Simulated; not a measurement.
**What a change does: single-point calculation on Co**

System: Co (1 atom in the cell).
Method of run A: DFT PBE, scalar-relativistic, plane waves, PAW, spin-polarised.

The structure was made by a generator; it need not be a known phase. Text and figures count atoms from 1; the logs count them from 0 in places.

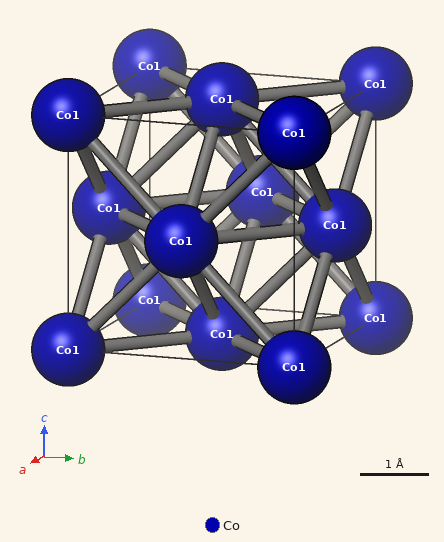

The structure as given in the input (ball-and-stick view of the cell 4 times as large as that of the calculation, set on its symmetry axes, seen slightly off an axis; atoms are numbered from 1 in the order of the input). Near neighbours in the crystal (not all of them lie inside the picture): Co has 12 Co at 2.50 Å.

## The input, run A
```yaml
crystal:
  lattice:
    - [0.0, 1.7708472648, 1.7708472648]
    - [1.7708472648, 0.0, 1.7708472648]
    - [1.7708472648, 1.7708472648, 0.0]
  atoms:
    - { symbol: Co, position: [0.0, 0.0, 0.0], spin: 1.5 }
basis:
  ecutwfc: 600
  ecutrho_ratio: 5
kpoints:
  mp_grid: { grid: [10, 10, 10] }
hamiltonian:
  xc: pbe
scf:
  occupations: { method: gaussian, width: 0.05 }
output:
  forces: true
  stress: true
  eigenvalues: true
  populations: true
magnetization:
  spin_polarized: true
```

Hardware: 4 threads of an Arm (aarch64) CPU, shared host.

## Output, shortened to warnings, some set-up lines, iterations and results (run A)
```
Basis set: ecut = 600 eV, 339 PW (Γ), exchange–correlation on 48×48×48 points (8 copies of the dense FFT grid, shifted against one another)
Symmetry: 48 space group operations
k-points: 47 of 1000
Initial density: superposition of atomic densities (chi_scale 0.1, normalization cell)
[...]
SCF iter   1: F=—  HF=-5125.937110 eV  |F-HF|=—  |Δ(HF+E_count)|=         —  Δρ=1.50e-1 (↑1.40e-2 ↓1.50e-1)  dr2=1.34e0  dr2_m=6.24e-1  M=1.746 μB ∫|m|=1.822 μB  β_m=0.30  …
SCF iter   2: F=—  HF=-5125.402122 eV  |F-HF|=—  |Δ(HF+E_count)|=   5.35e-1  Δρ=8.39e-2 (↑8.39e-2 ↓3.83e-2)  dr2=1.17e-1  dr2_m=3.74e-1  M=1.746 μB ∫|m|=1.837 μB  β_m=0.32  …
SCF iter   3: F=—  HF=-5125.766170 eV  |F-HF|=—  |Δ(HF+E_count)|=   3.64e-1  Δρ=4.35e-2 (↑4.35e-2 ↓4.12e-2)  dr2=1.83e-3  dr2_m=1.81e-1  M=1.746 μB ∫|m|=1.846 μB  β_m=0.53  …
SCF iter   4: F=—  HF=-5126.056647 eV  |F-HF|=—  |Δ(HF+E_count)|=   2.90e-1  Δρ=2.71e-2 (↑2.71e-2 ↓8.77e-3)  dr2=2.19e-2  dr2_m=3.20e-2  M=1.734 μB ∫|m|=1.860 μB  β_m=0.62  …
SCF iter   5: F=—  HF=-5126.139944 eV  |F-HF|=—  |Δ(HF+E_count)|=   8.33e-2  Δρ=7.17e-3 (↑7.17e-3 ↓2.11e-3)  dr2=1.85e-3  dr2_m=2.09e-3  M=1.734 μB ∫|m|=1.873 μB  β_m=0.74  …
SCF iter   6: F=—  HF=-5126.145190 eV  |F-HF|=—  |Δ(HF+E_count)|=   5.25e-3  Δρ=5.31e-4 (↑5.31e-4 ↓3.88e-4)  dr2=1.49e-6  dr2_m=2.11e-5  M=1.734 μB ∫|m|=1.877 μB  β_m=0.83  …
SCF iter   7: F=—  HF=-5126.145216 eV  |F-HF|=—  |Δ(HF+E_count)|=   2.64e-5  Δρ=1.02e-4 (↑1.02e-4 ↓9.61e-5)  dr2=2.08e-6  dr2_m=3.79e-8  M=1.734 μB ∫|m|=1.877 μB  β_m=0.92  …
SCF iter   8: F=—  HF=-5126.145216 eV  |F-HF|=—  |Δ(HF+E_count)|=   3.39e-7  Δρ=9.09e-6 (↑8.13e-6 ↓9.09e-6)  dr2=3.24e-9  dr2_m=5.46e-9  M=1.734 μB ∫|m|=1.877 μB  β_m=0.96  …
SCF iter   9: F=-5126.145216 eV  HF=-5126.145216 eV  |F-HF|=9.83e-9  |Δ(HF+E_count)|=   5.45e-9  Δρ=7.69e-6 (↑7.69e-6 ↓6.90e-6)  dr2=1.35e-8  dr2_m=1.05e-10  M=1.734 μB …
SCF 1 converged in 9 iterations: F = -5126.145216 eV  dr2 = 1.35e-8
SCF converged after 9 iterations
Magnetization: 1.7338 μB (9.3669 up, 7.6331 down)
Absolute magnetization: 1.8772 μB (∫|ρ↑−ρ↓|, with the PAW one-centre terms)
Spin contamination: 0.0267 ħ² per cell (⟨S²⟩ above its minimum at these occupations)
Per-site moments (μB) at R_I (Å): [(1.799732406494756, 1.0330469402432272)]
Free energy (F): -5126.145216 eV
Harris-Foulkes:  -5126.145216 eV  (|F-HF|=9.83e-9)
Internal energy: -5126.143698 eV  (E = F + TS)
E sigma→0 (E₀):  -5126.144457 eV
Entropy (-TS):   -0.001517 eV (-1.517 meV/atom)
Fermi energy:    18.280849 eV
--- Per-component energies (eV) ---
  E_band       = -252.573322
  E_kinetic    = 452.842131
  E_local      = -2865.285713  (includes V_loc(G=0)·N_el)
  E_nonlocal   = 454.446223
  E_hartree    = 1199.531834
  E_xc         = -158.766728
  E_vxc        = -204.858374  (∫ρ·V_xc dr)
  E_paw        = -1515.300792  (= ΣΔE_a)
  E_vpaw       = -488.773160  (= ΣTr[D̂ρ^β])
  E_aug_tail   = 0.000004  (compensation charges beyond the density's cutoff)
  E_ewald      = -2693.610657
  E_smearing   = -0.001517  (= −TS)
  E_closure    = 0.000000  (closes the sum)
  Σ components = -5126.145216   (vs F -5126.145216, Δ=0.00e0)
--- Forces (eV/Å), atoms counted from 1 ---
  atom   1  Co    -0.00000000     0.00000000     0.00000000
  max |Σ_I F_I| component: 2.55e-31 eV/Å
--- Stress (GPa, compression-positive) ---
       -2.641665       0.000000      -0.000000
        0.000000      -2.641665       0.000000
       -0.000000       0.000000      -2.641665
  P = ⅓ Tr σ = -2.6417 GPa (-26.417 kbar)
--- Löwdin populations: 1 site ---
  site symbol       q [e]    m [muB]
     0     Co     16.7722     1.7986
  spilling = 0.013400 (of n_electrons = 17.000000)
```

For run B the input was changed thus:
```diff
-    - [0.0, 1.7708472648, 1.7708472648]
-    - [1.7708472648, 0.0, 1.7708472648]
-    - [1.7708472648, 1.7708472648, 0.0]
+    - [0.0, 1.7603901135, 1.7603901135]
+    - [1.7603901135, 0.0, 1.7603901135]
+    - [1.7603901135, 1.7603901135, 0.0]
-    - { symbol: Co, position: [0.0, 0.0, 0.0], spin: 1.5 }
+    - { symbol: Co, position: [0.0, 0.0, 0.0], spin: 1.98 }
```

How does run B compare with run A?

With the same functional and potentials, run B lies 0.9 meV per atom lower. The pressure goes from −2.64 to 1.20 GPa. The volume per atom goes from 11.11 to 10.91 Å³. The SCF takes 10 iterations against 9.

## Output, shortened to warnings, some set-up lines, iterations and results (run B)
```
Basis set: ecut = 600 eV, 339 PW (Γ), exchange–correlation on 48×48×48 points (8 copies of the dense FFT grid, shifted against one another)
Symmetry: 48 space group operations
k-points: 47 of 1000
Initial density: superposition of atomic densities (chi_scale 0.1, normalization cell)
[...]
SCF iter   1: F=—  HF=-5125.895759 eV  |F-HF|=—  |Δ(HF+E_count)|=         —  Δρ=9.10e-2 (↑6.11e-2 ↓9.10e-2)  dr2=1.41e0  dr2_m=3.79e-2  M=1.746 μB ∫|m|=1.821 μB  β_m=0.30  …
SCF iter   2: F=—  HF=-5125.355274 eV  |F-HF|=—  |Δ(HF+E_count)|=   5.40e-1  Δρ=4.12e-2 (↑4.12e-2 ↓1.37e-2)  dr2=1.18e-1  dr2_m=3.38e-2  M=1.746 μB ∫|m|=1.834 μB  β_m=0.27  …
SCF iter   3: F=—  HF=-5125.620921 eV  |F-HF|=—  |Δ(HF+E_count)|=   2.66e-1  Δρ=2.10e-2 (↑2.10e-2 ↓1.09e-2)  dr2=1.09e-2  dr2_m=2.17e-2  M=1.746 μB ∫|m|=1.840 μB  β_m=0.59  …
SCF iter   4: F=—  HF=-5126.099139 eV  |F-HF|=—  |Δ(HF+E_count)|=   4.78e-1  Δρ=1.58e-2 (↑1.58e-2 ↓7.94e-3)  dr2=3.67e-2  dr2_m=2.17e-3  M=1.734 μB ∫|m|=1.859 μB  β_m=0.79  …
SCF iter   5: F=—  HF=-5126.146230 eV  |F-HF|=—  |Δ(HF+E_count)|=   4.71e-2  Δρ=2.17e-3 (↑2.17e-3 ↓8.65e-4)  dr2=5.14e-4  dr2_m=5.80e-5  M=1.731 μB ∫|m|=1.869 μB  β_m=0.72  …
SCF iter   6: F=—  HF=-5126.146094 eV  |F-HF|=—  |Δ(HF+E_count)|=   1.36e-4  Δρ=3.79e-4 (↑2.57e-4 ↓3.79e-4)  dr2=1.91e-5  dr2_m=3.60e-6  M=1.731 μB ∫|m|=1.869 μB  β_m=0.86  …
SCF iter   7: F=—  HF=-5126.146130 eV  |F-HF|=—  |Δ(HF+E_count)|=   3.67e-5  Δρ=6.45e-5 (↑6.45e-5 ↓5.29e-5)  dr2=4.04e-8  dr2_m=3.31e-7  M=1.731 μB ∫|m|=1.869 μB  β_m=0.81  …
SCF iter   8: F=—  HF=-5126.146130 eV  |F-HF|=—  |Δ(HF+E_count)|=   8.53e-9  Δρ=2.33e-5 (↑2.33e-5 ↓2.04e-5)  dr2=1.12e-7  dr2_m=3.06e-9  M=1.731 μB ∫|m|=1.869 μB  β_m=0.90  …
SCF iter   9: F=—  HF=-5126.146130 eV  |F-HF|=—  |Δ(HF+E_count)|=   2.95e-8  Δρ=4.59e-6 (↑1.82e-6 ↓4.59e-6)  dr2=5.73e-10  dr2_m=7.13e-10  M=1.731 μB ∫|m|=1.869 μB  β_m=0.95  …
SCF iter  10: F=-5126.146130 eV  HF=-5126.146130 eV  |F-HF|=8.91e-11  |Δ(HF+E_count)|=   1.28e-9  Δρ=1.93e-6 (↑5.06e-7 ↓1.93e-6)  dr2=1.75e-10  dr2_m=9.46e-11  M=1.731 μB …
SCF 1 converged in 10 iterations: F = -5126.146130 eV  dr2 = 1.75e-10
SCF converged after 10 iterations
Magnetization: 1.7314 μB (9.3657 up, 7.6343 down)
Absolute magnetization: 1.8692 μB (∫|ρ↑−ρ↓|, with the PAW one-centre terms)
Spin contamination: 0.0257 ħ² per cell (⟨S²⟩ above its minimum at these occupations)
Per-site moments (μB) at R_I (Å): [(1.794818454485609, 1.0269466241014251)]
Free energy (F): -5126.146130 eV
Harris-Foulkes:  -5126.146130 eV  (|F-HF|=8.91e-11)
Internal energy: -5126.144563 eV  (E = F + TS)
E sigma→0 (E₀):  -5126.145347 eV
Entropy (-TS):   -0.001567 eV (-1.567 meV/atom)
Fermi energy:    18.666137 eV
--- Per-component energies (eV) ---
  E_band       = -246.288437
  E_kinetic    = 453.385736
  E_local      = -2839.935084  (includes V_loc(G=0)·N_el)
  E_nonlocal   = 454.387334
  E_hartree    = 1189.939850
  E_xc         = -158.970473
  E_vxc        = -205.136640  (∫ρ·V_xc dr)
  E_paw        = -1515.340562  (= ΣΔE_a)
  E_vpaw       = -488.870368  (= ΣTr[D̂ρ^β])
  E_aug_tail   = 0.000004  (compensation charges beyond the density's cutoff)
  E_ewald      = -2709.611368
  E_smearing   = -0.001567  (= −TS)
  E_closure    = 0.000000  (closes the sum)
  Σ components = -5126.146130   (vs F -5126.146130, Δ=0.00e0)
--- Forces (eV/Å), atoms counted from 1 ---
  atom   1  Co    -0.00000000     0.00000000     0.00000000
  max |Σ_I F_I| component: 1.56e-31 eV/Å
--- Stress (GPa, compression-positive) ---
        1.195209      -0.000000      -0.000000
        0.000000       1.195209       0.000000
        0.000000       0.000000       1.195209
  P = ⅓ Tr σ = 1.1952 GPa (11.952 kbar)
--- Löwdin populations: 1 site ---
  site symbol       q [e]    m [muB]
     0     Co     16.7731     1.7944
  spilling = 0.013347 (of n_electrons = 17.000000)
```

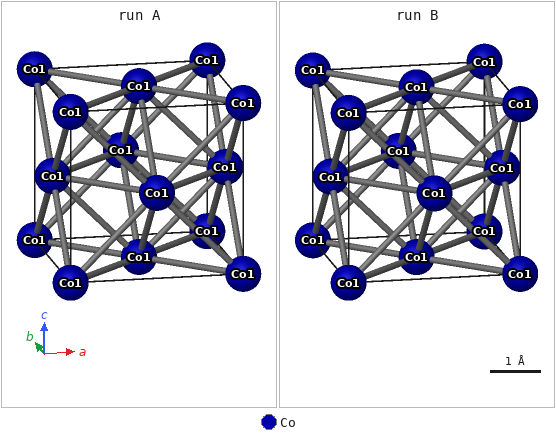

The two input geometries at one scale (ball-and-stick view of the cell 4 times as large as that of the calculation, set on its symmetry axes, seen slightly off an axis). No atom moves by more than 0.005 Å relative to the cell. The drawn cell changes as follows: a = b = c 3.542 → 3.521 Å (−0.6 %); the volume changes by −1.8 %. Among the contacts that change: Co1–Co1 2.504 → 2.490 Å.

## The two runs side by side

```tsv
quantity	run A	run B
outcome	converged	converged
free energy per atom (eV)	−5126.1452	−5126.1461
energy per atom, smearing taken to zero (eV)	−5126.1445	−5126.1453
gap on the mesh (eV)	0.00	0.00
net moment of the cell (μB)	1.73	1.73
absolute moment of the cell (μB)	1.88	1.87
pressure (GPa)	−2.64	1.20
volume per atom (Å³)	11.11	10.91
largest force (eV/Å)	0.000	0.000
SCF iterations	9	10
irreducible k-points	47	47
plane waves at Γ	339	339
wall time (shared host)	1 s	1.1 s
```
